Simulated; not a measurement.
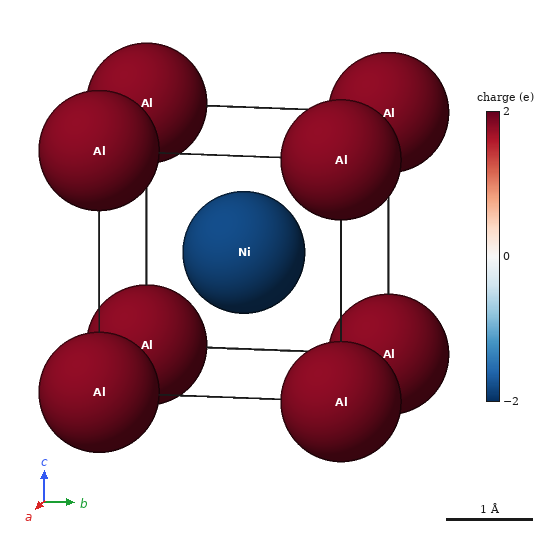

We look at a spheres-only model of the crystal slightly off an axis. The simulation cell is outlined; an atom on or near a face, edge or corner is repeated at each equivalent position. The atoms of this AlNi cell are coloured by their Bader charge.

All computed values are from DFT r2SCAN, scalar-relativistic, plane waves, PAW. Settings: an energy cutoff of 500 eV, a 20×20×20 mesh of k-points, Gaussian smearing of 0.1 eV, no spin polarisation (a spin-restricted run, not always the ground state).

Q: Which elements give up electrons and which take them?

A: Most positive: Al; most negative: Ni. Charges: about Al +1.8 e; Ni -1.8 e.

Provenance: a structure type filled with these elements by a generator (whether the compound takes this form wasn't checked). Earlier steps of the study may have refined or changed the cell and positions. It went into a calculation with the program.

At this level of theory the cell isn't at rest (stretched, at -5 GPa), so its distances can differ from those at equilibrium, the more so the softer the solid.

The r2SCAN single point behind this (2 atoms in its input) took 58 s (wall time) on one thread of Intel Xeon at 2.7 GHz, with a peak memory of 0.49 GiB. Launch command: `dft run input.yaml --threads 1 --pin off --max-ram 2560MiB --backend cpu --events-out ev --progress --plain --runs-dir out`. The host was shared, and the program was a development build.
